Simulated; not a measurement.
# What a change does: single-point calculation on AlGa2N2

System: AlGa2N2 (I4/mmm, 5 atoms in the cell).
Method of the first run: DFT PBE, scalar-relativistic, plane waves, PAW, spin-polarised.

The structure was made by a generator, so it may or may not be a known phase. Text and figures count atoms from 1; the logs count them from 0 in places.

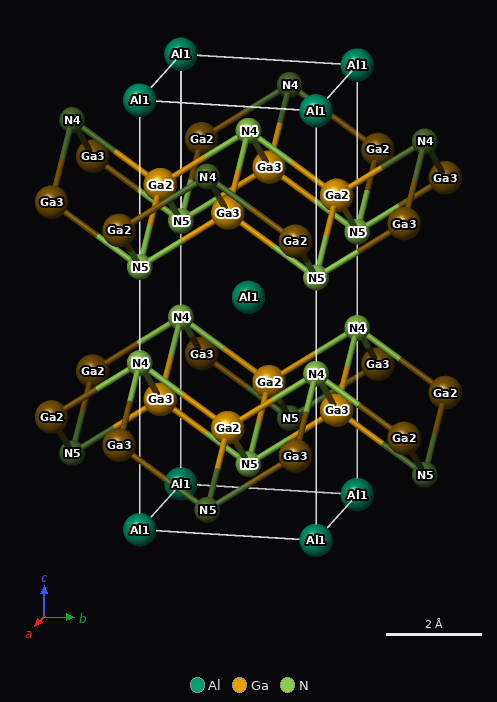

The structure (ball-and-stick view of the cell 2 times as large as that of the calculation, set on its symmetry axes, seen slightly off an axis; neighbours outside the cell are drawn fainter; atoms are numbered from 1 in the order of the input). An atom can appear more than once, as a periodic image.

Input file, the first run:
```yaml
crystal:
  lattice:
    - [-1.91289113, 1.91289113, 4.69979684]
    - [1.91289113, -1.91289113, 4.69979684]
    - [1.91289113, 1.91289113, -4.69979684]
  atoms:
    - { symbol: Al, position: [0.0, 0.0, 0.0] }
    - { symbol: Ga, position: [0.75, 0.25, 0.5] }
    - { symbol: Ga, position: [0.25, 0.75, 0.5] }
    - { symbol: "N", position: [0.38800001, 0.38800001, 0.0], spin: 1.0 }
    - { symbol: "N", position: [0.61199999, 0.61199999, 0.0], spin: 1.0 }
basis:
  ecutwfc: 420
kpoints:
  mp_grid: { grid: [6, 6, 6] }
hamiltonian:
  xc: pbe
scf:
  occupations: { method: gaussian, width: 0.1 }
  lower_state_search: "off"
output:
  forces: true
  stress: true
  eigenvalues: true
  populations: true
magnetization:
  spin_polarized: true
```

Launched with:
```bash
dft run input.yaml --threads 1 --pin off --max-ram 2560MiB --backend cpu --events-out ev --progress --plain --runs-dir out
```

Hardware: 1 thread of Intel Xeon @ 2.50GHz (Skylake/Cascade Lake), 189 GiB of memory available, shared host.

Output, shortened to warnings, some set-up lines, iterations and results (the first run):
```
WARN: the starting moments were not kept: the SCF closed with an absolute magnetisation of 4.4e-6 μB, where they sum to 2 μB in size (2 sites). That is at most 0.1 of that sum. Measured as dr2_m measures the in/out step, that magnetisation stands 2.0e-12 eV from none, at or under the dr2_threshold of 1.0e-7 eV: it is no larger than a step whose dr2_m would equal this threshold. The system may …
Basis set: ecut = 420 eV, 1323 PW (Γ), FFT grids on a1+a3, a2+a3, a3, exchange–correlation on 54×54×80 points (8 copies of the dense FFT grid, shifted against one another)
Symmetry: 16 space group operations
k-points: 30 of 216
Initial density: superposition of atomic densities (chi_scale 0.1, normalization cell, long waves kept (reshape's long-wave potential 0.10 eV rms))
[...]
SCF iter   1: F=—  HF=-8866.463956 eV  |F-HF|=—  |Δ(HF+E_count)|=         —  Δρ=4.25e-2 (↑4.25e-2 ↓2.68e-2)  dr2=2.02e0  dr2_m=3.97e-1  M=0.644 μB ∫|m|=0.770 μB  β_m=0.30  …
SCF iter   2: F=—  HF=-8866.334654 eV  |F-HF|=—  |Δ(HF+E_count)|=   1.29e-1  Δρ=2.80e-2 (↑2.80e-2 ↓2.24e-2)  dr2=9.02e-1  dr2_m=2.47e-1  M=0.572 μB ∫|m|=0.668 μB  β_m=0.30  …
SCF iter   3: F=—  HF=-8866.225634 eV  |F-HF|=—  |Δ(HF+E_count)|=   1.09e-1  Δρ=2.00e-2 (↑1.56e-2 ↓2.00e-2)  dr2=2.52e-1  dr2_m=1.71e-1  M=0.458 μB ∫|m|=0.560 μB  β_m=0.30  …
SCF iter   4: F=—  HF=-8866.202373 eV  |F-HF|=—  |Δ(HF+E_count)|=   2.33e-2  Δρ=1.47e-2 (↑1.47e-2 ↓1.41e-2)  dr2=1.51e-2  dr2_m=1.23e-1  M=0.352 μB ∫|m|=0.473 μB  β_m=0.30  …
SCF iter   5: F=—  HF=-8866.239597 eV  |F-HF|=—  |Δ(HF+E_count)|=   3.72e-2  Δρ=1.20e-2 (↑1.18e-2 ↓1.20e-2)  dr2=9.14e-3  dr2_m=8.55e-2  M=0.283 μB ∫|m|=0.404 μB  β_m=0.30  …
[... 9 lines ...]
SCF iter  15: F=—  HF=-8866.317382 eV  |F-HF|=—  |Δ(HF+E_count)|=   1.51e-7  Δρ=9.73e-6 (↑9.73e-6 ↓8.06e-6)  dr2=8.35e-8  dr2_m=1.71e-8  M=0.000 μB ∫|m|=0.000 μB  β_m=0.75  …
SCF iter  16: F=-8866.317382 eV  HF=-8866.317382 eV  |F-HF|=8.66e-9  |Δ(HF+E_count)|=   1.14e-7  Δρ=3.91e-6 (↑3.91e-6 ↓3.15e-6)  dr2=1.52e-9  dr2_m=7.50e-9  M=0.000 μB …
SCF iter  17: F=-8866.317382 eV  HF=-8866.317382 eV  |F-HF|=5.46e-10  |Δ(HF+E_count)|=   1.62e-8  Δρ=8.71e-7 (↑8.71e-7 ↓7.74e-7)  dr2=1.32e-10  dr2_m=3.85e-10  M=0.000 μB …
SCF iter  18: F=-8866.317382 eV  HF=-8866.317382 eV  |F-HF|=7.28e-12  |Δ(HF+E_count)|=   1.03e-9  Δρ=1.15e-7 (↑1.15e-7 ↓8.30e-8)  dr2=5.27e-12  dr2_m=5.19e-12  M=0.000 μB …
SCF 1 converged in 18 iterations: F = -8866.317382 eV  dr2 = 5.27e-12
SCF converged after 18 iterations
Magnetization: 0.0000 μB (19.5000 up, 19.5000 down)
Absolute magnetization: 0.0000 μB (∫|ρ↑−ρ↓|, with the PAW one-centre terms)
Spin contamination: 0.0000 ħ² per cell (⟨S²⟩ above its minimum at these occupations)
Per-site moments (μB) at R_I (Å): [(5.025166293495425e-7, 1.1974297921841113), (2.170019261436492e-7, 0.9533780001513313), (2.1700192639034576e-7, 0.9533780001513313), (2.588510003829504e-7, 0.8685223784853524), (2.58851000131128e-7, 0.8685223784853524)]
Free energy (F): -8866.317382 eV
Harris-Foulkes:  -8866.317382 eV  (|F-HF|=7.28e-12)
Internal energy: -8866.307181 eV  (E = F + TS)
E sigma→0 (E₀):  -8866.312281 eV
Entropy (-TS):   -0.010201 eV (-2.040 meV/atom)
Fermi energy:    9.390071 eV
--- Per-component energies (eV) ---
  E_band       = -64.891465
  E_kinetic    = 495.272413
  E_local      = -4645.504307  (includes V_loc(G=0)·N_el)
  E_nonlocal   = 957.543013
  E_hartree    = 2142.313182
  E_xc         = -293.015661
  E_vxc        = -290.941757  (∫ρ·V_xc dr)
  E_paw        = -4699.106921  (= ΣΔE_a)
  E_vpaw       = -865.887185  (= ΣTr[D̂ρ^β])
  E_aug_tail   = -0.000071  (compensation charges beyond the density's cutoff)
  E_ewald      = -2823.808829
  E_smearing   = -0.010201  (= −TS)
  E_closure    = -0.000000  (closes the sum)
  Σ components = -8866.317382   (vs F -8866.317382, Δ=0.00e0)
--- Forces (eV/Å), atoms counted from 1 ---
  atom   1  Al    -0.00000000     0.00000000     0.00000000
  atom   2  Ga     0.00000000    -0.00000000     0.00000000
  atom   3  Ga     0.00000000    -0.00000000     0.00000000
  atom   4  N      0.00000000    -0.00000000    -2.02541029
  atom   5  N     -0.00000000    -0.00000000     2.02541029
  max |Σ_I F_I| component: 6.25e-17 eV/Å
--- Stress (GPa, compression-positive) ---
       -2.937200       0.000000       0.000000
        0.000000      -2.937200       0.000000
        0.000000       0.000000      -1.215616
  P = ⅓ Tr σ = -2.3633 GPa (-23.633 kbar)
--- Löwdin populations: 5 sites ---
  site symbol       q [e]    m [muB]
     0     Al      2.4354     0.0000
     1     Ga     12.6743     0.0000
     2     Ga     12.6743     0.0000
     3      N      5.5303     0.0000
     4      N      5.5303     0.0000
  spilling = 0.003981 (of n_electrons = 39.000000)
```

The input of the second run differs as follows (lines with − go, lines with + come):
```diff
-    - { symbol: "N", position: [0.38800001, 0.38800001, 0.0], spin: 1.0 }
-    - { symbol: "N", position: [0.61199999, 0.61199999, 0.0], spin: 1.0 }
+    - { symbol: "N", position: [0.38800001, 0.38800001, 0.0] }
+    - { symbol: "N", position: [0.61199999, 0.61199999, 0.0] }
-  populations: true
-magnetization:
-  spin_polarized: true
```

What does this change do to the results?

The energy is the same within 0.01 meV per atom. The SCF takes 7 iterations against 18. On the same kind of shared host the second run took about 0.3 times as long. The two runs start from different initial densities, which also moves the count.

Output, shortened to warnings, some set-up lines, iterations and results (the second run):
```
Basis set: ecut = 420 eV, 1323 PW (Γ), FFT grids on a1+a3, a2+a3, a3, exchange–correlation on 54×54×80 points (8 copies of the dense FFT grid, shifted against one another)
Symmetry: 16 space group operations
k-points: 30 of 216
Initial density: superposition of atomic densities (neutral atoms: chi_scale 0, normalization atom), corrected by the library's trained network
[...]
SCF iter   1: F=—  HF=-8866.319201 eV  |F-HF|=—  |Δ(HF+E_count)|=         —  Δρ=3.23e-3  dr2=1.09e-2  ethr=1.77e-3  ⟨swp⟩=5.6  Hψ=3056  notcnv=0
SCF iter   2: F=—  HF=-8866.318513 eV  |F-HF|=—  |Δ(HF+E_count)|=   6.87e-4  Δρ=2.17e-3  dr2=5.31e-3  ethr=2.80e-5  ⟨swp⟩=1.4  Hψ=1014  notcnv=0
SCF iter   3: F=—  HF=-8866.317565 eV  |F-HF|=—  |Δ(HF+E_count)|=   9.48e-4  Δρ=5.61e-4  dr2=1.88e-4  ethr=1.36e-5  ⟨swp⟩=2.4  Hψ=1125  notcnv=0  defer=1
SCF iter   4: F=—  HF=-8866.317414 eV  |F-HF|=—  |Δ(HF+E_count)|=   1.51e-4  Δρ=1.98e-4  dr2=2.18e-5  ethr=4.82e-7  ⟨swp⟩=2.0  Hψ=1307  notcnv=0  defer=1
SCF iter   5: F=—  HF=-8866.317382 eV  |F-HF|=—  |Δ(HF+E_count)|=   3.24e-5  Δρ=5.58e-5  dr2=2.52e-6  ethr=5.58e-8  ⟨swp⟩=2.9  Hψ=1340  notcnv=0  defer=1
SCF iter   6: F=—  HF=-8866.317382 eV  |F-HF|=—  |Δ(HF+E_count)|=   2.99e-7  Δρ=1.27e-5  dr2=1.31e-7  ethr=6.46e-9  ⟨swp⟩=2.0  Hψ=918  notcnv=0  defer=1
SCF iter   7: F=-8866.317382 eV  HF=-8866.317382 eV  |F-HF|=2.91e-11  |Δ(HF+E_count)|=   4.21e-9  Δρ=3.00e-6  dr2=6.30e-9  ethr=2.56e-10  ⟨swp⟩=6.7  Hψ=2767  notcnv=0
SCF 1 converged in 7 iterations: F = -8866.317382 eV  dr2 = 6.30e-9
SCF converged after 7 iterations
Free energy (F): -8866.317382 eV
Harris-Foulkes:  -8866.317382 eV  (|F-HF|=2.91e-11)
Internal energy: -8866.307181 eV  (E = F + TS)
E sigma→0 (E₀):  -8866.312281 eV
Entropy (-TS):   -0.010201 eV (-2.040 meV/atom)
Fermi energy:    9.390091 eV
--- Per-component energies (eV) ---
  E_band       = -64.889495
  E_kinetic    = 495.272398
  E_local      = -4645.502186  (includes V_loc(G=0)·N_el)
  E_nonlocal   = 957.542984
  E_hartree    = 2142.311319
  E_xc         = -293.015656
  E_vxc        = -290.941760  (∫ρ·V_xc dr)
  E_paw        = -4699.107140  (= ΣΔE_a)
  E_vpaw       = -865.885113  (= ΣTr[D̂ρ^β])
  E_aug_tail   = -0.000071  (compensation charges beyond the density's cutoff)
  E_ewald      = -2823.808829
  E_smearing   = -0.010201  (= −TS)
  E_closure    = -0.000000  (closes the sum)
  Σ components = -8866.317382   (vs F -8866.317382, Δ=0.00e0)
--- Forces (eV/Å), atoms counted from 1 ---
  atom   1  Al    -0.00000000     0.00000000     0.00000000
  atom   2  Ga    -0.00000000    -0.00000000     0.00000000
  atom   3  Ga     0.00000000    -0.00000000     0.00000000
  atom   4  N      0.00000000    -0.00000000    -2.02542403
  atom   5  N      0.00000000    -0.00000000     2.02542403
  max |Σ_I F_I| component: 8.88e-16 eV/Å
--- Stress (GPa, compression-positive) ---
       -2.937158       0.000000       0.000000
        0.000000      -2.937158       0.000000
        0.000000       0.000000      -1.215564
  P = ⅓ Tr σ = -2.3633 GPa (-23.633 kbar)
```

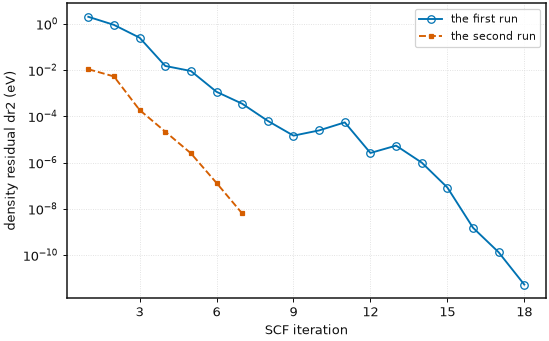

Convergence of the two runs: density residual dr2 against the SCF iteration. The first run takes 18 iterations in all, and the second run takes 7.

The two runs side by side:

| quantity | the first run | the second run |
| --- | --- | --- |
| outcome | converged | converged |
| free energy per atom (eV) | −1773.2635 | −1773.2635 |
| energy per atom, smearing taken to zero (eV) | −1773.2625 | −1773.2625 |
| gap on the mesh (eV) | 0.00 | 0.00 |
| net moment of the cell (μB) | 0.00 | – |
| absolute moment of the cell (μB) | 0.00 | – |
| pressure (GPa) | −2.36 | −2.36 |
| largest force (eV/Å) | 2.025 | 2.025 |
| SCF iterations | 18 | 7 |
| irreducible k-points | 30 | 30 |
| plane waves at Γ | 1323 | 1323 |
| wall time (shared host) | 22 s | 6.5 s |

For the first run: Warnings: starting moments were lost or changed. For the second run: The cell holds an odd number of electrons but the run has no spin polarisation.
